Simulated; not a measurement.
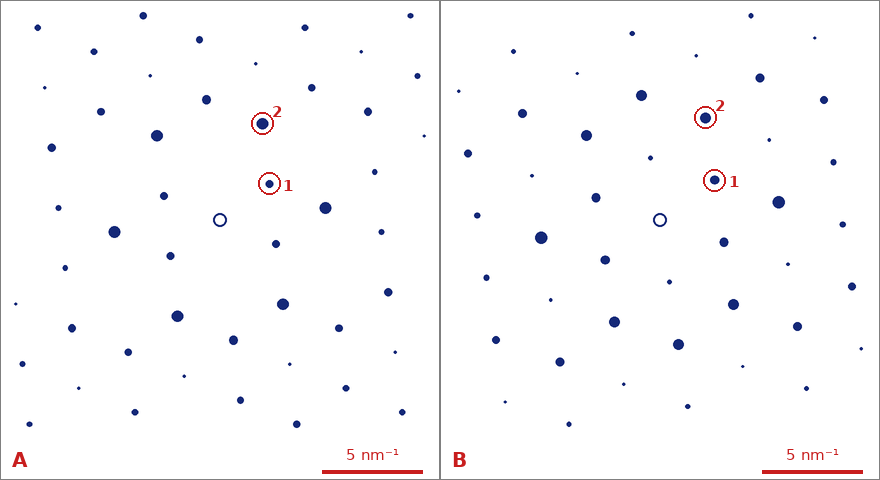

Kinematic electron diffraction patterns (200 kV, B = 0.5 Å², same scale) along [100] of the run's own cell, for the start and the end of one relaxation of WBr2 with DFT, PAW plane waves, pbesol. k mesh 5×5×9. The start is a generated model structure, and the relaxation ends in the nearest stationary point of its symmetry, not necessarily the ground state. Spot 1 is 0 -1 1 and spot 2 is 0 -3 1 in both.

Start structure:

```yaml
crystal:
  lattice:
    - [6.57746, 0.00000, 0.00000]
    - [0.00000, 6.57746, 0.00000]
    - [0.00000, 0.00000, 3.74888]
  atoms:
    - { symbol: W, position: [0.00000, 0.00000, 0.00000] }
    - { symbol: W, position: [0.50000, 0.50000, 0.50000] }
    - { symbol: Br, position: [0.30000, 0.30000, 0.00000] }
    - { symbol: Br, position: [0.20000, 0.80000, 0.50000] }
    - { symbol: Br, position: [0.70000, 0.70000, 0.00000] }
    - { symbol: Br, position: [0.80000, 0.20000, 0.50000] }
```

> Which pattern belongs to the start structure, and which to the relaxed one?

A is the start: its cell gives d(1) = 3.257 Å, d(2) = 1.893 Å and an angle of 30.0°. B is the relaxed structure, with d(1) = 2.937 Å (-9.8 %), d(2) = 1.780 Å (-5.9 %) and 29.9°.

> Name reflections whose intensity changes strongly on relaxation.

0 2 0 comes into sight; 0 4 0 goes from 29 to 63 % of the strongest spot; 0 4 2 goes from 15 to 28 % of the strongest spot; 0 1 -1 goes from 18 to 31 % of the strongest spot.

> What did the relaxation do to the structure and the energy?

The volume changed by -18.1 % to 22.15 Å³ an atom; with the mean shift removed, the atoms moved by up to 0.17 Å relative to the cell; the space group stayed P4_2/mnm (No. 136); the free energy fell by 230 meV an atom. Relaxed cell: a = 6.331 Å, b = 6.331 Å, c = 3.315 Å, α = 90.00°, β = 90.00°, γ = 90.00°.

Time and hardware: the run behind this (6 atoms in its input) needed 58 s (wall time) on 2 threads of Arm Neoverse V2. The command was `dft run input.yaml --threads 2 --pin off --max-ram 3584MiB --backend cpu --events-out ev --progress --plain --runs-dir out`. The host was shared, so the time is rough. The program was a development build.
